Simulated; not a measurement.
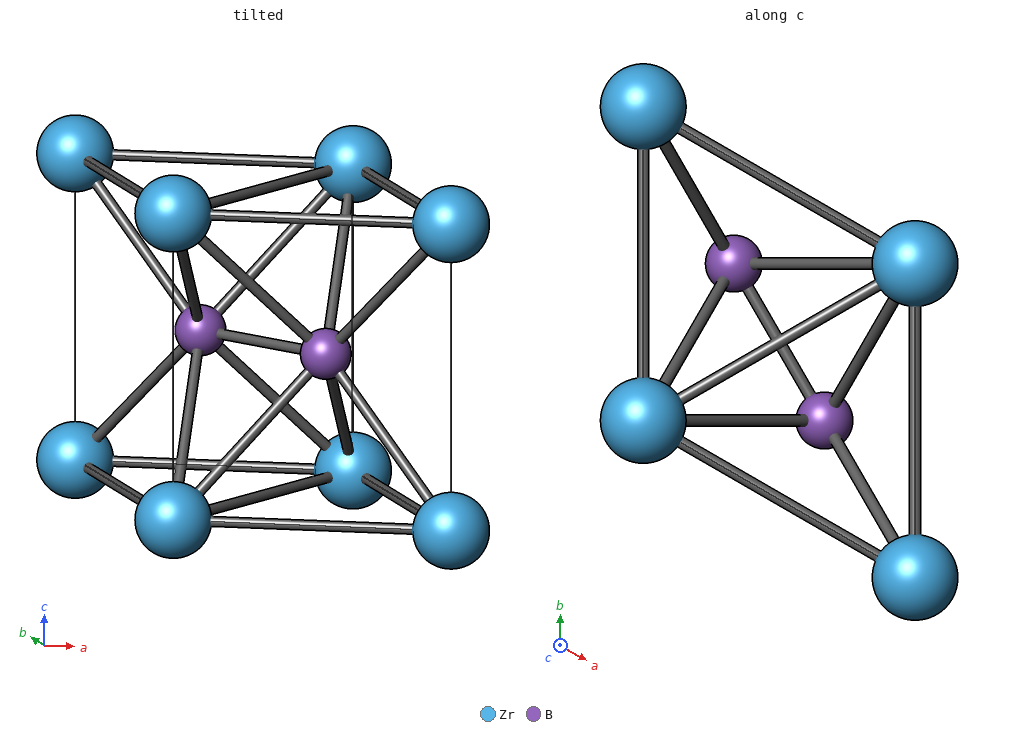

Crystal structure, ball-and-stick style, seen slightly off an axis and along the c axis. The frame is the conventional unit cell; atoms at its boundary are shown with their periodic copies.

ZrB2, AlB₂ type, space group P6/mmm (No. 191), a = 3.171 Å, b = 3.171 Å, c = 3.543 Å, α = 90.00°, β = 90.00°, γ = 120.00°. The cell started as a structure type known for this compound. Earlier steps of the study may have refined or changed the cell and positions. The program was used for an electronic-structure calculation on it.

This one geometry was computed with an electronic-structure code (DFT, plane waves, PAW) at four levels of theory: PBEsol, LDA, r2SCAN and PBE with spin-orbit coupling.

Question: Which level gives the highest pressure at this volume, and what does that say about its equilibrium volume?

Answer: Highest: r2SCAN (0.0 GPa) and PBE with spin-orbit coupling (0.0 GPa), which points to the largest equilibrium volume. Lowest, with the smallest volume: LDA (-9.5 GPa). Levels within 0.5 GPa of each other can't be told apart.

Question: How does the band gap change with the level of theory?

Answer: All levels give a metal.

Question: Collect the results in a table.

Answer:
| level | cutoff (eV) | k-mesh of the run's cell | gap (eV) | pressure (GPa) |
| --- | --- | --- | --- | --- |
| PBEsol | 420 | 12×12×10 | metal | -4.8 |
| LDA | 420 | 12×12×10 | metal | -9.5 |
| r2SCAN | 500 | 12×12×10 | metal | 0.0 |
| PBE with spin-orbit coupling | 420 | 12×12×10 | metal | 0.0 |

Gaps are taken on the k-mesh, the band path or extra points of each run.

Wall times with 3 atoms in the input: LDA single point, 2.6 s; PBEsol single point, 2.8 s; r2SCAN single point, 7.5 s; PBE single point with spin-orbit coupling, 21 s. They ran on 2 threads of Arm Neoverse N1. Launch command: `dft run input.yaml --threads 2 --pin off --max-ram 2662MiB --backend cpu --events-out ev --progress --plain --runs-dir out`. This isn't a like-for-like benchmark. The hosts were shared, so the times are rough. The program was a development build.
